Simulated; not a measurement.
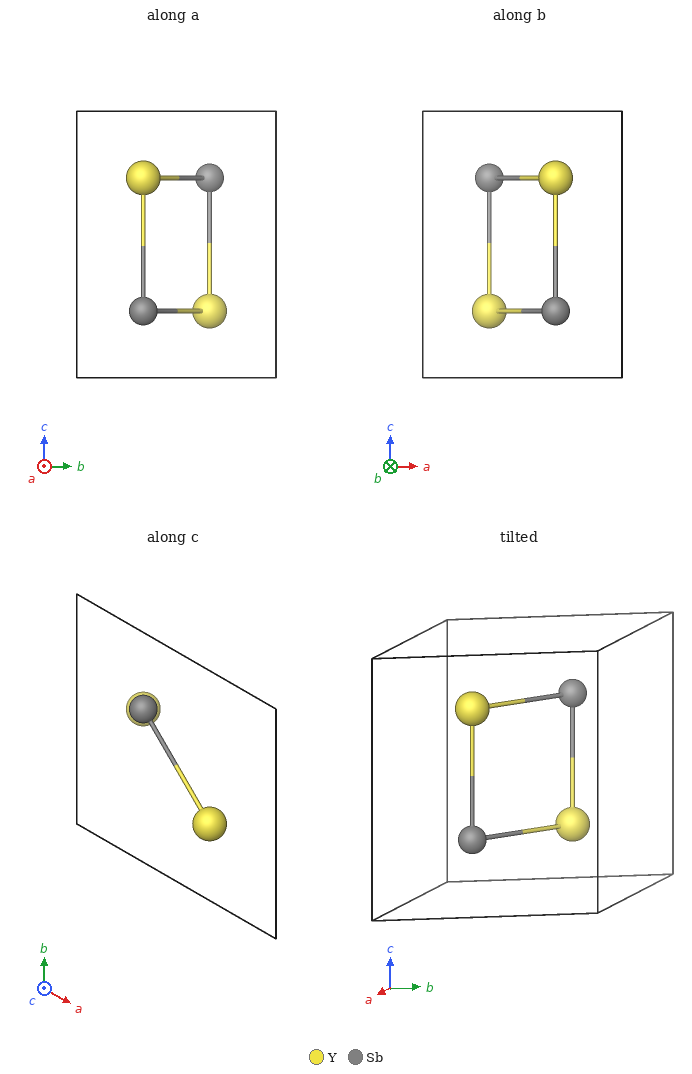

Drawn in the ball-and-stick manner and seen along the a axis, along the b axis, along the c axis and slightly off an axis. One conventional unit cell is outlined, and atoms on its boundary appear in each equivalent place.

Lattice parameters: a = 5.2139 Å, b = 5.2139 Å, c = 6.0450 Å, α = 90.000°, β = 90.000°, γ = 120.000°.

**Record the structure as a CIF with its space group and independent sites.**

```cif
data_structure
_symmetry_space_group_name_H-M 'P 63/m m c'
_symmetry_Int_Tables_number 194
_cell_length_a 5.2139
_cell_length_b 5.2139
_cell_length_c 6.0450
_cell_angle_alpha 90.000
_cell_angle_beta 90.000
_cell_angle_gamma 120.000
_cell_volume 142.32
loop_
_atom_site_label
_atom_site_type_symbol
_atom_site_symmetry_multiplicity
_atom_site_Wyckoff_symbol
_atom_site_fract_x
_atom_site_fract_y
_atom_site_fract_z
_atom_site_occupancy
Y1 Y 2 c 0.6667 0.3333 0.7500 1
Sb1 Sb 2 d 0.6667 0.3333 0.2500 1
```

The structure comes from a structure type filled with these elements by a generator (whether the compound takes this form wasn't checked). Earlier steps of the study may have refined or changed the cell and positions. It was run through an electronic-structure code as a DFT input.

The PBEsol single point behind this (4 atoms in its input) took 23 s on 4 threads (processor not recorded). Command: `dft run input.yaml --threads 4 --pin off --max-ram 4096MiB --backend cpu --events-out ev --progress --plain --runs-dir out`. The program was a development build.
